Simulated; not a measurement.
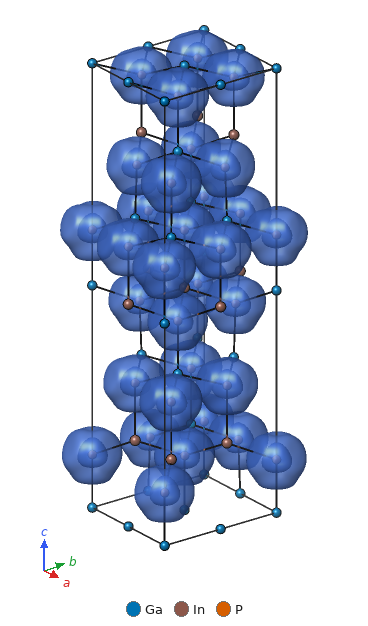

In$_{3}$Ga$_{5}$P$_{8}$. Isosurface of the ELF at 0.65 (blue), seen slightly off an axis. Core shells and regions of very low density are left out. Sticks mark near contacts.

Space group R3m; a generated structure, not necessarily the stable one.

Method: DFT PBEsol, scalar-relativistic, plane waves, PAW.

In a PAW calculation such maps are meaningful between the atoms, not at the nuclei.

```xyz
48
Lattice="5.6032 0.0000 5.6032 -5.6032 -5.6032 0.0000 11.2355 -11.2355 -11.2355" Properties=species:S:1:pos:R:3 pbc="T T T"
Ga    8.4266  -11.2250   -2.8233
Ga   -2.7992   -5.6025    2.7992
Ga    2.8137   -5.6121   -2.8137
Ga   11.2250   -8.4265   -2.8233
Ga    0.0089   -8.4169   -2.8137
Ga   -0.0008   -2.8040    2.7992
Ga    2.8137   -8.4169   -0.0089
Ga    8.4266   -8.4265   -5.6218
Ga   -2.7992   -2.8040    0.0007
Ga    5.6197  -11.2230   -5.6197
Ga   11.2326  -11.2326  -11.2326
Ga    5.6100   -5.6099   -0.0067
Ga   11.2299  -11.2298   -5.6266
Ga    0.0040   -5.6072   -0.0040
Ga    5.6169   -5.6169   -5.6169
In    8.4373  -14.0405   -5.6278
In    2.8244   -8.4276   -5.6182
In    2.8148   -2.8147   -0.0053
In    5.6278  -14.0405   -8.4373
In    5.6181   -8.4276   -2.8244
In    5.6085   -2.8147    2.7885
In    2.8244  -11.2214   -2.8244
In    8.4373  -11.2310   -8.4373
In    2.8148   -5.6085    2.7885
P     9.8897  -15.4929   -7.0879
P     4.2769   -9.8800   -7.0782
P     4.2671   -4.2671   -1.4652
P    12.6347  -12.6346   -7.0314
P     1.4087   -7.0120   -1.4088
P     7.0217   -7.0217   -7.0217
P     9.8897  -12.6911   -9.8897
P     4.2671   -7.0685    1.3361
P     4.2769  -12.6814   -4.2768
P     7.0879  -15.4929   -9.8897
P     7.0783   -9.8800   -4.2768
P     7.0685   -4.2671    1.3361
P    12.5104   -9.8287   -4.2255
P     1.2942   -9.8190   -4.2158
P     1.2847   -4.2061    1.3971
P     9.8287  -12.5104   -4.2255
P    -1.3971   -6.8879    1.3971
P     4.2158   -6.8975   -4.2158
P     6.9619  -12.5651   -6.9619
P     6.9523   -6.9522   -1.3490
P     1.3393   -1.3393   -1.3393
P     4.2158   -9.8190   -1.2943
P     9.8287   -9.8287   -6.9071
P    -1.3971   -4.2061   -1.2847
```

### What do the ELF domains correspond to?

At this value the surface marks out 24 regions on P in which the atom's valence shell and bonds are merged, counted in one cell of 48 atoms. Regions shared between cells count once.

Values along some short contacts:
Ga–P (2.32 Å): the ELF peaks at about 0.90 in the valence shell of P, 0.9 Å from its nucleus, and is about 0.75 at the midpoint. In–P (2.48 Å): the ELF peaks at about 0.90 in the valence shell of P, 0.8 Å from its nucleus, and is about 0.55 at the midpoint.

Cost: the run behind this (16 atoms in its input) needed 42 s on 4 threads of Arm Neoverse V1, with a peak memory of 1.2 GiB. The command was `dft run input.yaml --threads 4 --pin off --max-ram 10240MiB --backend cpu --events-out ev --progress --plain --runs-dir out`. The host was shared, and the program was a development build.
